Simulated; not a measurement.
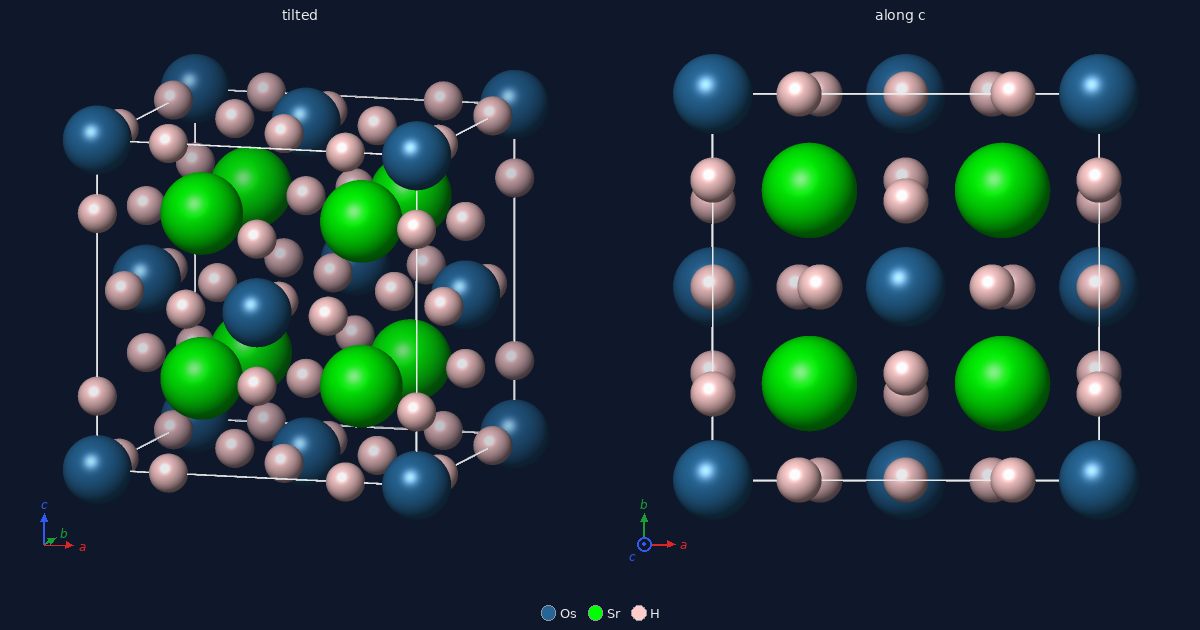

The image is a spheres-only drawing of a crystal, viewed slightly off an axis and along the c axis. The conventional unit cell is drawn as a box. Cell: a = 7.56 Å, b = 7.56 Å, c = 7.56 Å, α = 90.00°, β = 90.00°, γ = 90.00°.

The model is a generated cell, made by putting these elements into a known structure type (the compound may or may not exist in this form); its atoms and cell weren't optimised. It was run through an electronic-structure code as a DFT input.

Q: Characterise what is shown.

A: Its composition is Sr2H6Os. The atoms follow space group Fm-3m (No. 225); the Bravais lattice is face-centred cubic. Content of the cell: 8 Sr, 24 H, 4 Os (Z = 4). Os bonds to six H in an octahedral arrangement at about 1.7 Å. The Sr atoms are each bonded to twelve H at about 2.7 Å. Each H atom is coordinated by four Sr and one Os in a distorted square pyramidal arrangement (about 2.7 Å to Sr, 1.7 Å to Os).

Calculation details: DFT, PAW plane waves, r2SCAN; an energy cutoff of 500 eV, k-points about 0.24 Å⁻¹ apart, Fermi-Dirac smearing of 0.053 eV, no spin polarisation.

Q: What does the calculation say: metal or gapped?

A: A semiconductor at this level, with a gap of 2.85 eV on the k-mesh.

Q: What does a Bader analysis give?

A: Sr +1.50 e; H -0.50 e; Os -0.01 e.

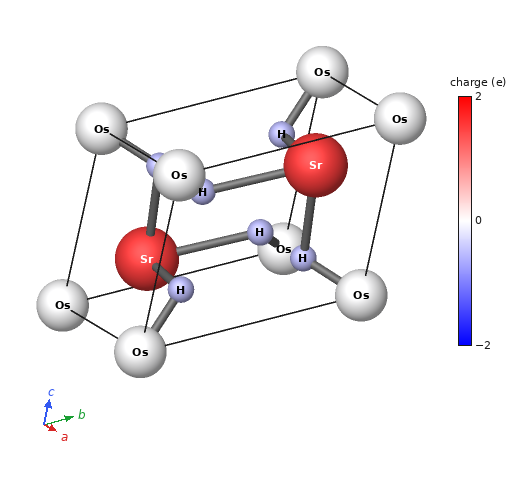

The atoms coloured by those charges. The run's cell of 9 atoms is drawn, so axes and origin can differ from the first picture.

Q: Has the structure come to rest?

A: No. The largest force is 0.54 eV/Å, on H. The pressure is 3.7 GPa, so the cell would expand.

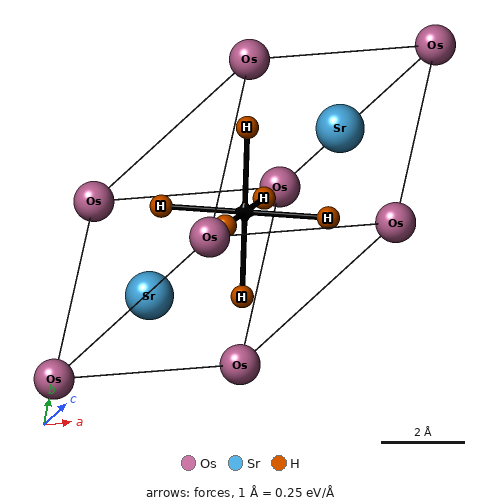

The forces as arrows. The run's cell of 9 atoms is drawn, so axes and origin can differ from the first picture.

Run time: the run behind this (9 atoms in its input) needed 92 s on one thread (processor not recorded). The program was a development build.
